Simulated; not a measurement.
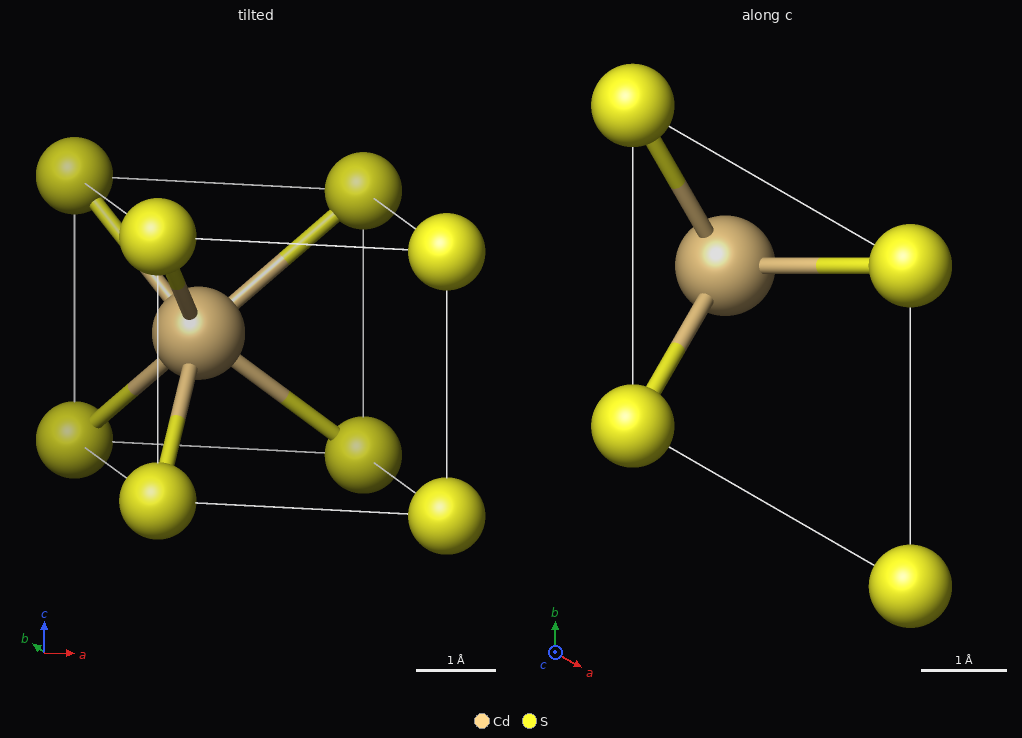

View slightly off an axis and along the c axis, drawn as a ball-and-stick model. The conventional unit cell is drawn as a box. Cell: a = 3.79 Å, b = 3.79 Å, c = 3.45 Å, α = 90.00°, β = 90.00°, γ = 120.00°.

The structure comes from a structure type filled with these elements by a generator (whether the compound takes this form wasn't checked). Earlier steps of the study, as a rule a relaxation of our own, may have changed the cell and positions, so they can lie some per cent off the listed ones. It went into a calculation with the program.

> In words:

Its composition is CdS. The atoms follow space group P-6m2 (No. 187); the Bravais lattice is primitive hexagonal. Prototype: tungsten carbide (WC) type. Cell content 1 Cd, 1 S; Z = 1. The coordination shell of Cd holds six S in a trigonal prismatic arrangement at about 2.8 Å. S bonds to six Cd in a trigonal prismatic arrangement at about 2.8 Å. The bonds build a three-dimensional framework.

Electronic-structure method: unnamed code, DFT PBE, scalar-relativistic, plane waves, PAW. Parameters: a cutoff energy of 420 eV, an 18×18×16 k-point grid, Gaussian smearing of 0.1 eV, no spin polarisation.

> Classify it as metallic or gapped, with the value.

No gap: in this calculation bands cross the Fermi level.

> List the Bader charges.

Cd +0.92 e; S -0.92 e.

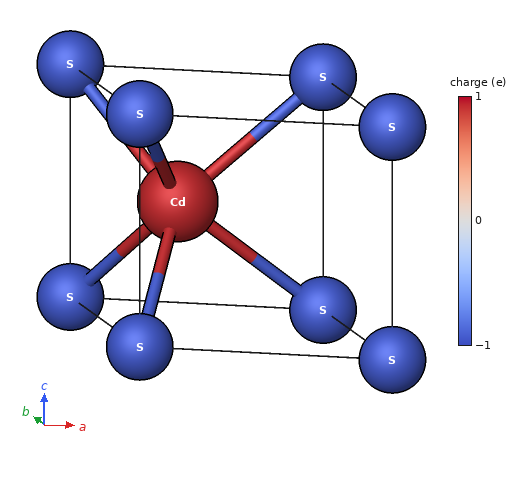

The atoms coloured by those charges. The run's cell of 2 atoms is drawn.

> Is the structure in equilibrium?

Yes. All forces vanish to within 0.01 eV/Å. The pressure is 0.0 GPa, close to zero.

Run time: the PBE single point behind this (2 atoms in its input) needed 46 s (wall time) on one thread of Intel Xeon Platinum 8488C (Sapphire Rapids), with a peak memory of 0.6 GiB. Command: `dft run input.yaml --threads 1 --pin off --max-ram 2560MiB --backend cpu --events-out ev --progress --plain --runs-dir out`. The host was shared with other jobs. The program was a development build.
